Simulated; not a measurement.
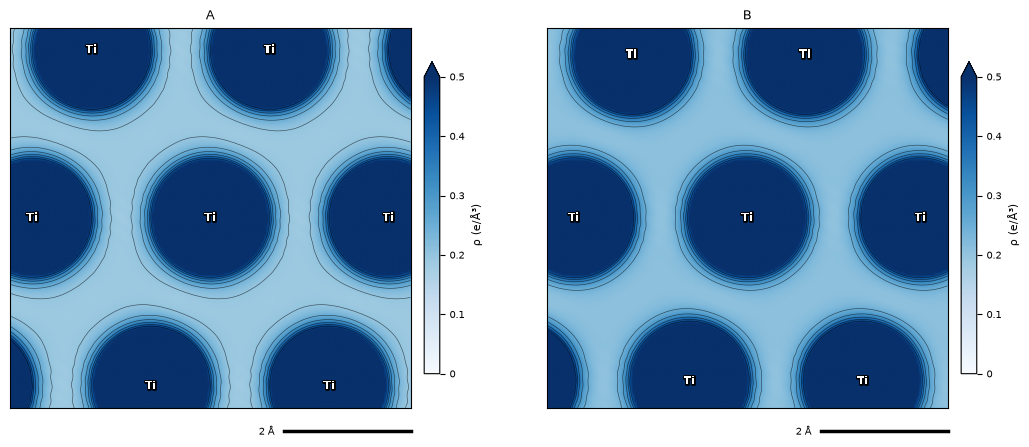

Ti. The valence pseudo-density of two cells that differ in size, on the (11̄0) plane of each (indices in the axes of the calculation cell), at one length scale and on one colour scale: A has 17.3 Å³ an atom and B 15.9.

Theory: DFT, r2SCAN, plane waves (500 eV) with PAW, scalar-relativistic.

**What changes from the larger cell to the smaller?**

From the larger cell to the smaller, Ti–Ti goes from 2.82 to 2.74 Å, and the density at its midpoint from 0.18 to 0.2 e/Å³.

Run times: of two timed runs behind this, the shorter needed 5.6 s of wall time and the longer 13 s, on one thread of Intel Xeon Platinum 8259CL (Skylake/Cascade Lake). The hosts were shared with other jobs. The program was a development build.
